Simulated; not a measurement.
## Run report: LiF, band-structure calculation

The run: band-structure calculation of LiF (2 atoms in the cell). Method and program: DFT, r2SCAN, plane waves, PAW, no spin polarisation.

The structure was built on a prototype by a generator. The geometry comes from this level: r2SCAN (a point of a series of strains). It belongs to a series of runs on one base structure; here: epitaxial_111 strain +4.0%. Figures and captions count atoms from 1; the log counts them from 0 in places.

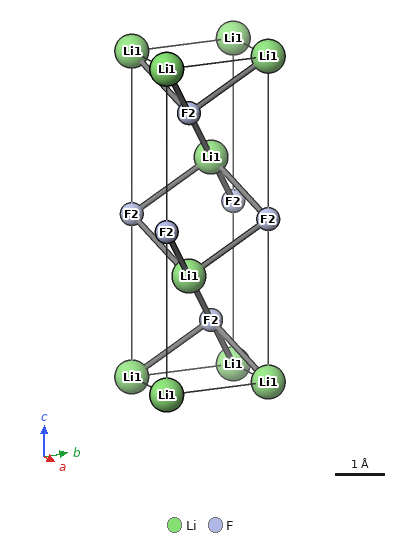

The structure as given in the input (ball-and-stick view of the cell 3 times as large as that of the calculation, set on its symmetry axes, seen slightly off an axis; atoms are numbered from 1 in the order of the input). An atom can appear more than once, as a periodic image. Near neighbours in the periodic cell (some may lie outside the picture): Li has 6 F at 2.04 Å; F has 6 Li at 2.04 Å.

**Results in brief**

- outcome: converged
- space group (tolerance 0.01 Å): R-3m (166)
- electrons treated: 10
- free energy: −1018.3052 eV
- Fermi energy: 0.291 eV
- gap on the k-point mesh: 9.56 eV
- pressure: −4.19 GPa
- largest force (length of the vector): under 0.001 eV/Å
- hardware: 2 threads of AMD EPYC (Zen 3), 288 GiB of memory available, shared host
- wall time: 1.4 s (CPU time 2.5 s)
- peak memory: 0.56 GiB

**Input**
```yaml
crystal:
  lattice:
    - [-0.074152927, 2.00051368, 2.00051368]
    - [2.00051368, -0.074152927, 2.00051368]
    - [2.00051368, 2.00051368, -0.074152927]
  atoms:
    - { symbol: Li, position: [0.0, 0.0, 0.0] }
    - { symbol: F, position: [0.5, 0.5, 0.5] }
kpoints:
  mp_grid: { grid: [10, 10, 10] }
  band_path:
    path:
      - [0.0, 0.0, 0.0]
      - [0.5, 0.0, 0.5]
      - [0.625, 0.25, 0.625]
      - [0.375, 0.375, 0.75]
      - [0.5, 0.5, 0.5]
      - [0.5, 0.25, 0.75]
    npoints: 1
hamiltonian:
  xc: r2scan
scf:
  occupations: { method: fixed }
  n_extra_bands: 4
output:
  forces: true
  stress: true
  eigenvalues: true
  write_density: true
  write_potential: true
  elf: true
  volumetric_format: npy
```

Launch command:
```bash
dft run input.yaml --threads 2 --pin off --max-ram 20275MiB --backend cpu --events-out ev --progress --plain --runs-dir out
```

**What the program printed**
```
scf.n_extra_bands = 4 over 5 filled bands (N_el = 10.0): the run solves 9 bands
Engine: dft, x86_64-unknown-linux-gnu
Pseudopotentials: kind: paw
Pseudopotential: Li, paw, valence charge 3, recommended cutoff 500 eV (meta_gga), Li.paw
Pseudopotential: F, paw, valence charge 7, recommended cutoff 500 eV (meta_gga), F.paw
Functional definition: r2SCAN
  parameter k0 = 0.174
  parameter k1 = 0.065
  parameter a1 = 4.9479
  exchange = r2scan_x(k0 = k0, k1 = k1, a1 = a1)
  correlation = r2scan_c
Crystal: 2 atoms, lattice volume = 16.902 Å³
Basis set: ecut = 500 eV, 435 PW (Γ), exchange–correlation on 96×96×96 points (64 copies of the dense FFT grid, shifted against one another)
Bands: 9, of which v1, the nominal top of the filled ones, is band 5 counted from 1 (4 counted from 0)
Symmetry: 12 space group operations
Space group: R-3m (ITA 166), of the structure as read, at distance tolerance 2.6e-5 Å
k-points: 116 of 1000
Non-local potential: Li, projectors of the file, l = 0: 3, l = 1: 2, l = 2: 1
Non-local potential: F, projectors of the file, l = 0: 2, l = 1: 2, l = 2: 1
PAW form: soft (Blöchl's): semilocal exchange-correlation on the pseudo side does not see the compensation charge
PAW frozen core: F, regenerated for the run's functional (the file was generated under x = pbe(κ = 0.804, μ = 0.2195149727645171), c = pbe(β = 0.06672455060314922))
PAW one-centre angular grid: Li, 302 points (default); XC on 327 of its mesh's 2665 points in the sphere
PAW one-centre angular grid: F, 302 points (default); XC on 160 Gauss nodes
Initial density: superposition of atomic densities (neutral atoms: chi_scale 0, normalization atom), corrected by the library's trained network
Initial wavefunctions: pseudopotential atomic-orbital guess
Functional: x = r2scan, c = r2scan; τ floored in thin density (d = 2e-4 eV/Å³)
SCF iter   1: F=—  HF=-1018.263065 eV  |F-HF|=—  |Δ(HF+E_count)|=         —  Δρ=7.74e-3  dr2=9.16e-3  dr2_τ=3.15e-2  ethr=1.77e-3  ⟨swp⟩=4.0  Hψ=6105  notcnv=0  defer=151
preconditioner: auto → none  [insulator: Δε(μ)=9.735 eV  Ē_g=24.149 eV  n_scr=0 (ndim 8)  ℏωp=25.5 eV  f_vac=0.000  ε∞_Penn≈2.1]
SCF iter   2: F=—  HF=-1018.305302 eV  |F-HF|=—  |Δ(HF+E_count)|=   4.22e-2  Δρ=4.60e-3  dr2=8.98e-4  dr2_τ=3.22e-4  ethr=9.16e-5  ⟨swp⟩=3.0  Hψ=2878  notcnv=0  defer=226
SCF iter   3: F=—  HF=-1018.305207 eV  |F-HF|=—  |Δ(HF+E_count)|=   9.48e-5  Δρ=1.53e-3  dr2=1.84e-4  dr2_τ=3.07e-5  ethr=8.98e-6  ⟨swp⟩=2.6  Hψ=1662  notcnv=0  defer=231
SCF iter   4: F=—  HF=-1018.305172 eV  |F-HF|=—  |Δ(HF+E_count)|=   3.48e-5  Δρ=5.74e-4  dr2=2.37e-5  dr2_τ=3.83e-6  ethr=1.84e-6  ⟨swp⟩=1.2  Hψ=1066  notcnv=0  defer=145
SCF iter   5: F=—  HF=-1018.305167 eV  |F-HF|=—  |Δ(HF+E_count)|=   4.95e-6  Δρ=1.11e-4  dr2=7.00e-7  dr2_τ=1.58e-7  ethr=2.37e-7  ⟨swp⟩=1.0  Hψ=1044  notcnv=0
SCF iter   6: F=-1018.305167 eV  HF=-1018.305167 eV  |F-HF|=1.42e-8  |Δ(HF+E_count)|=   5.83e-8  Δρ=1.40e-5  dr2=8.57e-9  dr2_τ=3.10e-9  ethr=1.00e-9  ⟨swp⟩=7.7  Hψ=6506  notcnv=0
SCF 1 converged in 6 iterations: F = -1018.305167 eV  dr2 = 8.57e-9
  greatest PAW one-centre occupation: 0.999 electrons in one spin orbital (limit 2), on the Li atom at site 0 (counted from 0), in its partial waves of l = 0
```

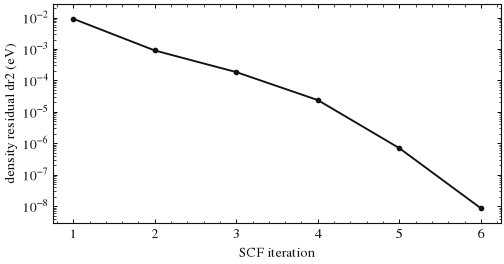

Convergence of the self-consistent field: density residual dr2 against the SCF iteration. The residual falls at every step.

```
NSCF: frozen V_eff on 6 k-points
SCF converged after 6 iterations
Free energy (F): -1018.305167 eV
Harris-Foulkes:  -1018.305167 eV  (|F-HF|=1.42e-8)
Internal energy: -1018.305167 eV  (E = F + TS)
E sigma→0 (E₀):  -1018.305167 eV
Fermi energy:    0.291500 eV
--- Per-component energies (eV) ---
  E_band       = -130.634428
  E_kinetic    = 231.720532
  E_local      = -652.445267  (includes V_loc(G=0)·N_el)
  E_nonlocal   = 39.563906
  E_hartree    = 229.706396
  E_xc         = -90.939131
  E_vxc        = -133.121014  (∫ρ·V_xc dr)
  E_paw        = -224.968624  (= ΣΔE_a)
  E_vpaw       = -85.501885  (= ΣTr[D̂ρ^β])
  E_aug_tail   = 0.000889  (compensation charges beyond the density's cutoff)
  E_vtau       = 9.734939  (kinetic-family band-sum trace: ∫τ·v_τ [+ j·A + Jᵃ·Aᵃ] dr)
  E_ewald      = -550.912478
  E_core_change = -0.031392  (= ΣΔE_core)
  E_smearing   = -0.000000  (= −TS)
  E_closure    = -0.000000  (closes the sum)
  Σ components = -1018.305167   (vs F -1018.305167, Δ=0.00e0)
--- Forces (eV/Å), atoms counted from 1 ---
  atom   1  Li     0.00000000    -0.00000000     0.00000000
  atom   2  F      0.00000000    -0.00000000    -0.00000000
  max |Σ_I F_I| component: 6.38e-30 eV/Å
--- Stress (GPa, compression-positive) ---
       -4.186988       2.094011       2.094011
        2.094011      -4.186988       2.094011
        2.094011       2.094011      -4.186988
  P = ⅓ Tr σ = -4.1870 GPa (-41.870 kbar)
--- Band table (eV; the first three rows and the last of 116) ---
  k-point 0: bands = ["-41.8945", "-20.9039", "0.0290", "0.0290", "0.2915", "9.8487", "24.7920", "24.7920", "25.0499"]
  k-point 1: bands = ["-41.8901", "-20.8699", "-0.2217", "0.0130", "0.2468", "10.1457", "22.0514", "23.6929", "24.4050"]
  k-point 2: bands = ["-41.8783", "-20.7793", "-0.8652", "-0.0281", "0.1744", "10.8309", "19.6399", "22.3153", "22.9876"]
  k-point 115: bands = ["-41.8384", "-20.4153", "-2.2627", "-0.2580", "-0.2580", "11.5776", "18.3038", "19.4261", "19.4261"]
```

**File bands.tsv**
```
# k_distance	band_0	band_1	band_2	band_3	band_4	band_5	band_6	band_7	band_8
# fermi_ev = 0.291500
# lock_threshold_ev = 1e-6
# [0, 0, 0] at k_distance = 0.000000
# [0.5, 0, 0.5] at k_distance = 1.543388
# [0.625, 0.25, 0.625] at k_distance = 2.099165
# [0.375, 0.375, 0.75] at k_distance = 3.026458
# [0.5, 0.5, 0.5] at k_distance = 3.953752
# [0.5, 0.25, 0.75] at k_distance = 5.024498
# levels_relative_to = fermi_ev
# free_energy_ev = -1018.305167
# largest_residual_norms_ev = 1.033e-4 5.027e-4 3.074e-4 9.646e-4 6.504e-4 1.084e-3 6.857e-4 8.914e-4 1.114e-3
0.000000	-42.186050	-21.195393	-0.262525	-0.262525	0.000000	9.557197	24.500463	24.500463	24.758440
1.543388	-42.124087	-20.559604	-3.014378	-1.281449	-0.963278	15.470165	17.106112	18.228384	20.762473
2.099165	-42.123349	-20.581617	-2.516308	-1.598990	-1.006450	14.988684	15.690269	19.388010	20.194347
3.026458	-42.123349	-20.581617	-2.516308	-1.598990	-1.006450	14.988684	15.690269	19.388010	20.194347
3.953752	-42.129854	-20.706836	-2.554241	-0.549509	-0.549509	11.286113	18.012301	19.134587	19.134587
5.024498	-42.123170	-20.581349	-2.177845	-2.090191	-0.947068	15.516793	15.977445	18.240084	20.042753
```

**File rho_z.tsv**
```
# z_ang	rho[e/angstrom^3]
# format = dft-planar-average/11
# lattice	-0.074152927	2.000513680	2.000513680
# lattice	2.000513680	-0.074152927	2.000513680
# lattice	2.000513680	2.000513680	-0.074152927
# sites	2
# site	3	0.000000000	0.000000000	0.000000000
# site	9	1.963437217	1.963437217	1.963437217
0.000000	5.411683e-1
0.117922	5.055272e-1
0.235844	4.161731e-1
0.353766	3.159698e-1
0.471688	2.497696e-1
0.589609	2.440711e-1
0.707531	3.049237e-1
0.825453	4.301279e-1
0.943375	6.141251e-1
1.061297	8.370030e-1
1.179219	1.056123e0
1.297141	1.217131e0
1.415063	1.276263e0
1.532984	1.217131e0
1.650906	1.056123e0
1.768828	8.370030e-1
1.886750	6.141251e-1
2.004672	4.301279e-1
2.122594	3.049237e-1
2.240516	2.440711e-1
2.358438	2.497696e-1
2.476360	3.159698e-1
2.594281	4.161731e-1
2.712203	5.055272e-1
```

**File v_z.tsv**
```
# z_ang	v_es[eV]	v_tot[eV]
# format = dft-planar-average/11
# xc	r2scan
# density_cutoff_ev	2000
# datasets	Li=:simpson_from_first_knot:soft	F=:simpson_from_first_knot:soft:shift=0
# lattice	-0.074152927	2.000513680	2.000513680
# lattice	2.000513680	-0.074152927	2.000513680
# lattice	2.000513680	2.000513680	-0.074152927
# sites	2
# site	3	0.000000000	0.000000000	0.000000000
# site	9	1.963437217	1.963437217	1.963437217
0.000000	5.867972e-1	-6.970904e0
0.117922	7.730572e-1	-6.806972e0
0.235844	1.305451e0	-6.388234e0
0.353766	2.064968e0	-5.812065e0
0.471688	3.007513e0	-5.082397e0
0.589609	3.699521e0	-4.823869e0
0.707531	3.616298e0	-5.688940e0
0.825453	2.934136e0	-7.289933e0
0.943375	1.963745e0	-9.089365e0
1.061297	9.417112e-1	-1.079525e1
1.179219	1.297392e-1	-1.209663e1
1.297141	-3.440469e-1	-1.282608e1
1.415063	-4.934290e-1	-1.304613e1
1.532984	-3.440469e-1	-1.282608e1
1.650906	1.297392e-1	-1.209663e1
1.768828	9.417112e-1	-1.079525e1
1.886750	1.963745e0	-9.089365e0
2.004672	2.934136e0	-7.289933e0
2.122594	3.616298e0	-5.688940e0
2.240516	3.699521e0	-4.823869e0
2.358438	3.007513e0	-5.082397e0
2.476360	2.064968e0	-5.812065e0
2.594281	1.305451e0	-6.388234e0
2.712203	7.730572e-1	-6.806972e0
```

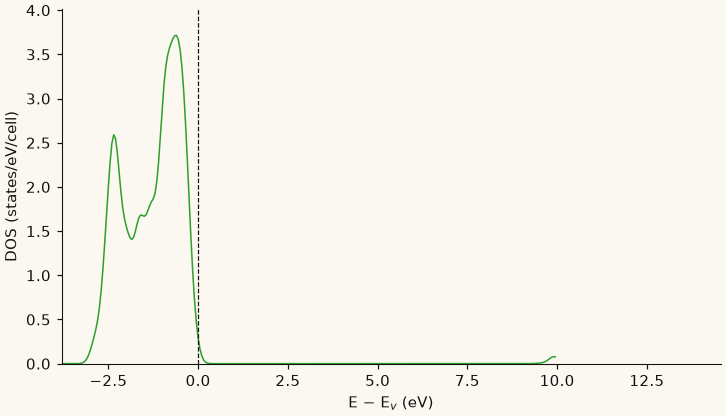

Density of states (the curve is built from the levels of the k mesh with Gaussians 0.3 eV wide, which also blur the band edges), with energies from the valence-band top. There is a gap of 9.56 eV on the k-point mesh. Small ripples come from the finite k-point mesh.

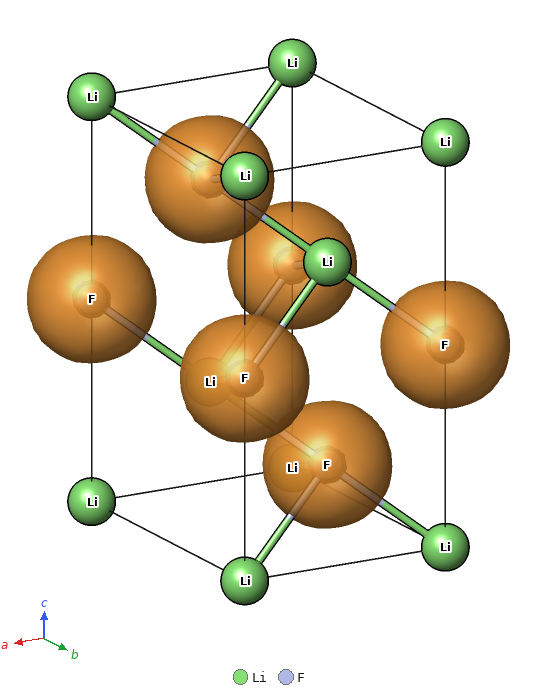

Isosurface of the ELF at 0.65 (orange), seen at an oblique angle. Core shells and regions of very low density are left out. Sticks mark near contacts. The outline is the cell set on symmetry axes. Profiles from the grid: Li–F (2.04 Å): the ELF is about 0.40 at the midpoint. The plotted fields are those of the smooth pseudo-waves, so they aren't physical inside the PAW spheres.

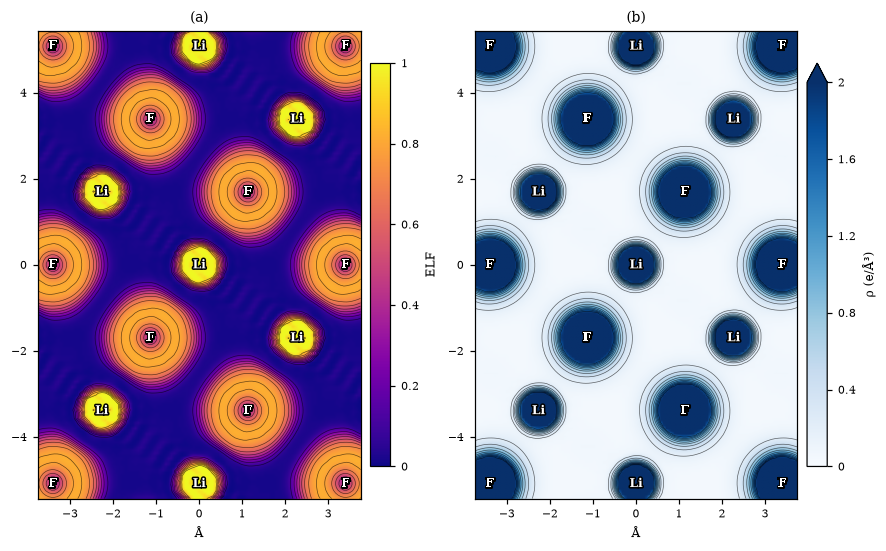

(a) electron localisation function; (b) valence electron density on the (110) plane of the conventional cell. The section cuts through Li and F sites. Li–F (2.04 Å): ρ at the midpoint is about 0.25 e/Å³; the ELF is about 0.40 at the midpoint. Away from the nuclei the density in this plane falls to 0.03 e/Å³ at its lowest. The strong features right at Li lie inside the PAW spheres (semicore, d or f shells) and say nothing about bonding.

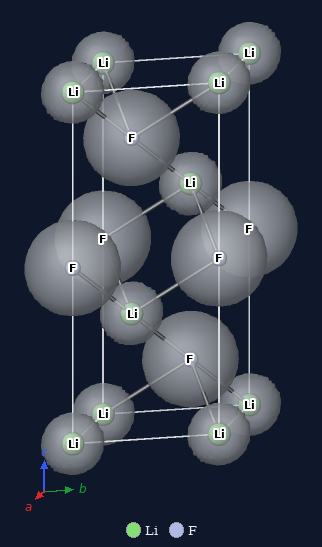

Isosurface of the valence electron density at 0.4 e/Å³ (grey), seen slightly off an axis. Sticks mark near contacts. The outline is the cell set on symmetry axes. At this value the density breaks into separate islands; it holds about 85 % of the electrons treated as valence (semicore included). It is pinched off along the Li–F (2.04 Å) contacts. On the grid the lowest density along these lines, outside the cores, is 0.18 e/Å³ (Li–F, 2.04 Å).
